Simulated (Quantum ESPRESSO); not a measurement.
Relaxation of cell and atoms, with input and output: Zr (part 1 of 3)

Zr (P6/mmm, 3 atoms in the cell), computed with Kohn-Sham DFT of a periodic cell, PBEsol, GBRV 1.5 PBEsol, no spin polarisation (Quantum ESPRESSO 7.5).

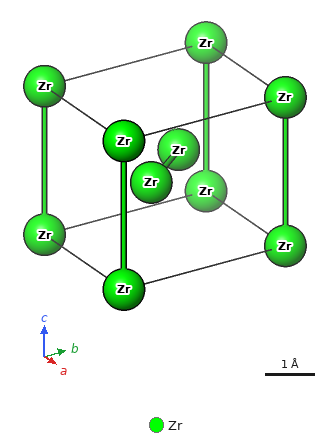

**Figure 1.** The input geometry (ball-and-stick view of the cell of the calculation, seen slightly off an axis). An atom can appear more than once, as a periodic image.

Results in brief:

| quantity | value |
| --- | --- |
| outcome | converged |
| space group (tolerance 0.01 Å) | P6/mmm (191) |
| electrons treated | 36 |
| free energy | −4046.2495 eV |
| Fermi energy | 15.310 eV |
| gap on the k-point mesh | none (metallic) |
| pressure | 3.99 GPa |
| final volume | 64.18 Å³ |
| largest force (length of the vector) at the end | under 0.001 eV/Å |
| final cell | a = 4.911 Å, b = 4.911 Å, c = 3.073 Å, α = 90.00°, β = 90.00°, γ = 120.00° |
| hardware | 1 thread of AMD EPYC (Zen 3), 192 GiB of memory available, shared host |
| wall time | 23 min |
| peak memory | 0.51 GiB |

Notes on the run: negative rho.

Input:
```
&CONTROL
  calculation = 'vc-relax'
  prefix = 'pwscf'
  outdir = './tmp'
  pseudo_dir = './pseudo'
  tprnfor = .true.
  tstress = .true.
  disk_io = 'low'
  nstep = 40
  forc_conv_thr = 0.0004
  etot_conv_thr = 1d-05
/
&SYSTEM
  ibrav = 0
  nat = 3
  ntyp = 1
  ecutwfc = 45
  ecutrho = 360
  nbnd = 26
  occupations = 'smearing'
  smearing = 'gaussian'
  degauss = 0.00734986
/
&ELECTRONS
  conv_thr = 6d-10
  electron_maxstep = 120
  mixing_beta = 0.5
/
&IONS
  ion_dynamics = 'bfgs'
/
&CELL
  cell_dynamics = 'bfgs'
  press = 40
  press_conv_thr = 0.3
/
ATOMIC_SPECIES
Zr    91.2240 zr_pbesol_v1.uspp.F.UPF
CELL_PARAMETERS angstrom
   5.0330000000    0.0000000000    0.0000000000
  -2.5165000000    4.3587058572    0.0000000000
   0.0000000000    0.0000000000    3.1320000000
ATOMIC_POSITIONS crystal
Zr     0.0000000000    0.0000000000    0.0000000000
Zr     0.3333333333    0.6666666667    0.5000000000
Zr     0.6666666667    0.3333333333    0.5000000000
K_POINTS automatic
14 14 19 0 0 0
```

Launched with:
```bash
OMP_NUM_THREADS=1 pw.x -in pw.in > pw.out
```

Output:
```
This program is part of the open-source Quantum ESPRESSO suite
     for quantum simulation of materials; please cite
         "P. Giannozzi et al., J. Phys.:Condens. Matter 21 395502 (2009);
         "P. Giannozzi et al., J. Phys.:Condens. Matter 29 465901 (2017);
         "P. Giannozzi et al., J. Chem. Phys. 152 154105 (2020);
          URL
     in publications or presentations arising from this work. More details at

     Message from routine setup:
     using ibrav=0 with symmetry is DISCOURAGED, use correct ibrav instead

     G-vector sticks info
     --------------------
     sticks:   dense  smooth     PW     G-vecs:    dense   smooth      PW
     Sum        2233    1135    349                53303    18943    3133

     Using Slab Decomposition

     bravais-lattice index     =            0
     lattice parameter (alat)  =       9.5110  a.u.
     unit-cell volume          =     463.6634 (a.u.)^3
     number of atoms/cell      =            3
     number of atomic types    =            1
     number of electrons       =        36.00
     number of Kohn-Sham states=           26
     kinetic-energy cutoff     =      45.0000  Ry
     charge density cutoff     =     360.0000  Ry
     scf convergence threshold =      6.0E-10
     mixing beta               =       0.5000
     number of iterations used =            8  plain     mixing
     energy convergence thresh.=      1.0E-05
     force convergence thresh. =      4.0E-04
     press convergence thresh. =      3.0E-01
     Exchange-correlation= SLA  PW   PSX  PSC
                           (   1   4  10   8   0   0   0)
     nstep                     =           40

     celldm(1)=   9.510992  celldm(2)=   0.000000  celldm(3)=   0.000000
     celldm(4)=   0.000000  celldm(5)=   0.000000  celldm(6)=   0.000000

     crystal axes: (cart. coord. in units of alat)
               a(1) = (   1.000000   0.000000   0.000000 )
               a(2) = (  -0.500000   0.866025   0.000000 )
               a(3) = (   0.000000   0.000000   0.622293 )

     reciprocal axes: (cart. coord. in units 2 pi/alat)
               b(1) = (  1.000000  0.577350 -0.000000 )
               b(2) = (  0.000000  1.154701  0.000000 )
               b(3) = (  0.000000 -0.000000  1.606960 )

     PseudoPot. # 1 for Zr read from file:
     zr_pbesol_v1.uspp.F.UPF
     Pseudo is Ultrasoft + core correction, Zval = 12.0
     Generated by new atomic code, or converted to UPF format
     Using radial grid of  887 points,  6 beta functions with:
                l(1) =   0
                l(2) =   0
                l(3) =   1
                l(4) =   1
                l(5) =   2
                l(6) =   2
     Q(r) pseudized with  6 coefficients,  rinner =    1.200   1.200   1.200
                                                       1.200   1.200

     atomic species   valence    mass     pseudopotential
     Zr               12.00    91.22400     Zr( 1.00)

     24 Sym. Ops., with inversion, found

   Cartesian axes

     site n.     atom                  positions (alat units)
         1        Zr     tau(   1) = (   0.0000000   0.0000000   0.0000000  )
         2        Zr     tau(   2) = (  -0.0000000   0.5773503   0.3111464  )
         3        Zr     tau(   3) = (   0.5000000   0.2886751   0.3111464  )

     number of k points=   240  Gaussian smearing, width (Ry)=  0.0073

     Number of k-points >= 100: set verbosity='high' to print them.

     Dense  grid:    53303 G-vectors     FFT dimensions: (  60,  60,  36)

     Smooth grid:    18943 G-vectors     FFT dimensions: (  45,  45,  25)

     Initial potential from superposition of free atoms

     starting charge      35.9941, renormalised to      36.0000

     negative rho (up, down):  1.837E-01 0.000E+00
     Starting wfcs are   39 randomized atomic wfcs

     Self-consistent Calculation

     iteration #  1     ecut=    45.00 Ry     beta= 0.50
     Davidson diagonalization with overlap
     ethr =  1.00E-02,  avg # of iterations =  2.0

     Threshold (ethr) on eigenvalues was too large:
     Diagonalizing with lowered threshold

     Davidson diagonalization with overlap
     ethr =  1.84E-04,  avg # of iterations =  2.0

     negative rho (up, down):  1.846E-01 0.000E+00

     total energy              =    -297.38067017 Ry
     estimated scf accuracy    <       0.07282742 Ry

     iteration #  2     ecut=    45.00 Ry     beta= 0.50
     Davidson diagonalization with overlap
     ethr =  2.02E-04,  avg # of iterations =  2.6

     negative rho (up, down):  1.851E-01 0.000E+00

     total energy              =    -297.37087522 Ry
     estimated scf accuracy    <       0.10946298 Ry

     iteration #  3     ecut=    45.00 Ry     beta= 0.50
     Davidson diagonalization with overlap
     ethr =  2.02E-04,  avg # of iterations =  2.1

     negative rho (up, down):  1.862E-01 0.000E+00

     total energy              =    -297.39126106 Ry
     estimated scf accuracy    <       0.03500963 Ry

     iteration #  4     ecut=    45.00 Ry     beta= 0.50
     Davidson diagonalization with overlap
     ethr =  9.72E-05,  avg # of iterations =  1.0

     negative rho (up, down):  1.870E-01 0.000E+00

     total energy              =    -297.39429933 Ry
     estimated scf accuracy    <       0.00051462 Ry

     iteration #  5     ecut=    45.00 Ry     beta= 0.50
     Davidson diagonalization with overlap
     c_bands:  1 eigenvalues not converged
     c_bands:  1 eigenvalues not converged
     ethr =  1.43E-06,  avg # of iterations =  6.0

     negative rho (up, down):  1.870E-01 0.000E+00

     total energy              =    -297.39443441 Ry
     estimated scf accuracy    <       0.00035872 Ry

     iteration #  6     ecut=    45.00 Ry     beta= 0.50
     Davidson diagonalization with overlap
     ethr =  9.96E-07,  avg # of iterations =  1.2

     negative rho (up, down):  1.869E-01 0.000E+00

     total energy              =    -297.39445402 Ry
     estimated scf accuracy    <       0.00002031 Ry

     iteration #  7     ecut=    45.00 Ry     beta= 0.50
     Davidson diagonalization with overlap
     ethr =  5.64E-08,  avg # of iterations =  3.1

     negative rho (up, down):  1.868E-01 0.000E+00

     total energy              =    -297.39445697 Ry
     estimated scf accuracy    <       0.00000016 Ry

     iteration #  8     ecut=    45.00 Ry     beta= 0.50
     Davidson diagonalization with overlap
     ethr =  4.34E-10,  avg # of iterations =  4.3

     negative rho (up, down):  1.868E-01 0.000E+00

     total energy              =    -297.39445713 Ry
     estimated scf accuracy    <       0.00000003 Ry

     iteration #  9     ecut=    45.00 Ry     beta= 0.50
     Davidson diagonalization with overlap
     ethr =  7.37E-11,  avg # of iterations =  2.0

     negative rho (up, down):  1.868E-01 0.000E+00

     total energy              =    -297.39445713 Ry
     estimated scf accuracy    <       0.00000001 Ry

     iteration # 10     ecut=    45.00 Ry     beta= 0.50
     Davidson diagonalization with overlap
     ethr =  3.12E-11,  avg # of iterations =  1.3

     negative rho (up, down):  1.868E-01 0.000E+00

     total energy              =    -297.39445713 Ry
     estimated scf accuracy    <          1.1E-09 Ry

     iteration # 11     ecut=    45.00 Ry     beta= 0.50
     Davidson diagonalization with overlap
     ethr =  3.14E-12,  avg # of iterations =  2.2

     negative rho (up, down):  1.868E-01 0.000E+00

     End of self-consistent calculation

     Number of k-points >= 100: set verbosity='high' to print the bands.

     the Fermi energy is    14.1571 ev

!    total energy              =    -297.39445713 Ry
     estimated scf accuracy    <          7.3E-11 Ry
     smearing contrib. (-TS)   =      -0.00105623 Ry
     internal energy E=F+TS    =    -297.39340090 Ry

     The total energy is F=E-TS. E is the sum of the following terms:
     one-electron contribution =     -52.85044353 Ry
     hartree contribution      =      40.51056766 Ry
     xc contribution           =     -52.98956179 Ry
     ewald contribution        =    -232.06396324 Ry

     convergence has been achieved in  11 iterations

     negative rho (up, down):  1.868E-01 0.000E+00

     Forces acting on atoms (cartesian axes, Ry/au):

     atom    1 type  1   force =    -0.00000000    0.00000000    0.00000000
     atom    2 type  1   force =     0.00000000    0.00000000    0.00000000
     atom    3 type  1   force =    -0.00000000   -0.00000000   -0.00000000

     Total force =     0.000000     Total SCF correction =     0.000000

     Computing stress (Cartesian axis) and pressure

     negative rho (up, down):  1.868E-01 0.000E+00
          total   stress  (Ry/bohr**3)                   (kbar)     P=      -30.15
  -0.00022196  -0.00000000   0.00000000          -32.65       -0.00        0.00
  -0.00000000  -0.00022196   0.00000000           -0.00      -32.65        0.00
   0.00000000   0.00000000  -0.00017089            0.00        0.00      -25.14

     BFGS Geometry Optimization
     Energy error            =      8.3E-03 Ry
     Gradient error          =      4.8E-25 Ry/Bohr
     Cell gradient error     =      7.3E+01 kbar

     number of scf cycles    =   1
     number of bfgs steps    =   0

     enthalpy           new  =    -297.2683803341 Ry

     new trust radius        =       0.0531731283 bohr
     new conv_thr            =       0.0000000006 Ry

     new unit-cell volume =    447.27762 a.u.^3 (    66.27970 Ang^3 )
     density =      6.85644 g/cm^3

CELL_PARAMETERS (angstrom)
   4.970857643   0.000000000   0.000000000
  -2.485428821   4.304888997   0.000000000
   0.000000000   0.000000000   3.097328601

ATOMIC_POSITIONS (crystal)
Zr              -0.0000000000        0.0000000000        0.0000000000
Zr               0.3333333333        0.6666666667        0.5000000000
Zr               0.6666666667        0.3333333333        0.5000000000

     NEW-OLD atomic charge density approx. for the potential
     New effective cutoffs (rho, wfc):  368.89   46.13

     negative rho (up, down):  1.854E-01 0.000E+00

     Self-consistent Calculation

     iteration #  1     ecut=    45.00 Ry     beta= 0.50
     Davidson diagonalization with overlap
     ethr =  1.00E-06,  avg # of iterations =  5.6

     negative rho (up, down):  1.854E-01 0.000E+00

     total energy              =    -297.39593714 Ry
     estimated scf accuracy    <       0.00005059 Ry

     iteration #  2     ecut=    45.00 Ry     beta= 0.50
     Davidson diagonalization with overlap
     ethr =  1.41E-07,  avg # of iterations =  2.0

     negative rho (up, down):  1.854E-01 0.000E+00

     total energy              =    -297.39593925 Ry
     estimated scf accuracy    <       0.00001192 Ry

     iteration #  3     ecut=    45.00 Ry     beta= 0.50
     Davidson diagonalization with overlap
     ethr =  3.31E-08,  avg # of iterations =  2.9

     negative rho (up, down):  1.853E-01 0.000E+00

     total energy              =    -297.39593839 Ry
     estimated scf accuracy    <       0.00004848 Ry

     iteration #  4     ecut=    45.00 Ry     beta= 0.50
     Davidson diagonalization with overlap
     ethr =  3.31E-08,  avg # of iterations =  2.2

     negative rho (up, down):  1.853E-01 0.000E+00

     total energy              =    -297.39594358 Ry
     estimated scf accuracy    <       0.00000025 Ry

     iteration #  5     ecut=    45.00 Ry     beta= 0.50
     Davidson diagonalization with overlap
     ethr =  6.95E-10,  avg # of iterations =  3.8

     negative rho (up, down):  1.853E-01 0.000E+00

     total energy              =    -297.39594363 Ry
     estimated scf accuracy    <       0.00000009 Ry

     iteration #  6     ecut=    45.00 Ry     beta= 0.50
     Davidson diagonalization with overlap
     ethr =  2.52E-10,  avg # of iterations =  1.4

     negative rho (up, down):  1.853E-01 0.000E+00

     total energy              =    -297.39594363 Ry
     estimated scf accuracy    <          2.4E-09 Ry

     iteration #  7     ecut=    45.00 Ry     beta= 0.50
     Davidson diagonalization with overlap
     ethr =  6.56E-12,  avg # of iterations =  3.9

     negative rho (up, down):  1.853E-01 0.000E+00

     total energy              =    -297.39594363 Ry
     estimated scf accuracy    <          1.3E-09 Ry

     iteration #  8     ecut=    45.00 Ry     beta= 0.50
     Davidson diagonalization with overlap
     ethr =  3.69E-12,  avg # of iterations =  1.8

     negative rho (up, down):  1.853E-01 0.000E+00

     End of self-consistent calculation

     Number of k-points >= 100: set verbosity='high' to print the bands.

     the Fermi energy is    14.7569 ev

!    total energy              =    -297.39594363 Ry
     estimated scf accuracy    <          9.7E-12 Ry
     smearing contrib. (-TS)   =      -0.00103469 Ry
     internal energy E=F+TS    =    -297.39490895 Ry

     The total energy is F=E-TS. E is the sum of the following terms:
     one-electron contribution =     -48.87986569 Ry
     hartree contribution      =      39.43749361 Ry
     xc contribution           =     -53.09335192 Ry
     ewald contribution        =    -234.85918495 Ry

     convergence has been achieved in   8 iterations

     negative rho (up, down):  1.853E-01 0.000E+00

     Forces acting on atoms (cartesian axes, Ry/au):

     atom    1 type  1   force =    -0.00000000   -0.00000000    0.00000000
     atom    2 type  1   force =     0.00000000    0.00000000   -0.00000000
     atom    3 type  1   force =    -0.00000000   -0.00000000    0.00000000

     Total force =     0.000000     Total SCF correction =     0.000000

     Computing stress (Cartesian axis) and pressure

     negative rho (up, down):  1.853E-01 0.000E+00
          total   stress  (Ry/bohr**3)                   (kbar)     P=        4.75
   0.00001727   0.00000000  -0.00000000            2.54        0.00       -0.00
  -0.00000000   0.00001727  -0.00000000           -0.00        2.54       -0.00
  -0.00000000  -0.00000000   0.00006238           -0.00       -0.00        9.18

     Energy error            =      5.9E-03 Ry
     Gradient error          =      4.2E-25 Ry/Bohr
     Cell gradient error     =      3.7E+01 kbar

     number of scf cycles    =   2
     number of bfgs steps    =   1

     enthalpy           old  =    -297.2683803341 Ry
     enthalpy           new  =    -297.2743223763 Ry

     CASE: enthalpy          _new < enthalpy          _old

     new trust radius        =       0.0524489743 bohr
     new conv_thr            =            6.0E-12 Ry

     new unit-cell volume =    431.81375 a.u.^3 (    63.98820 Ang^3 )
     density =      7.10198 g/cm^3

CELL_PARAMETERS (angstrom)
   4.909219471   0.000000000  -0.000000000
  -2.454609736   4.251508775  -0.000000000
  -0.000000000   0.000000000   3.065803654
```
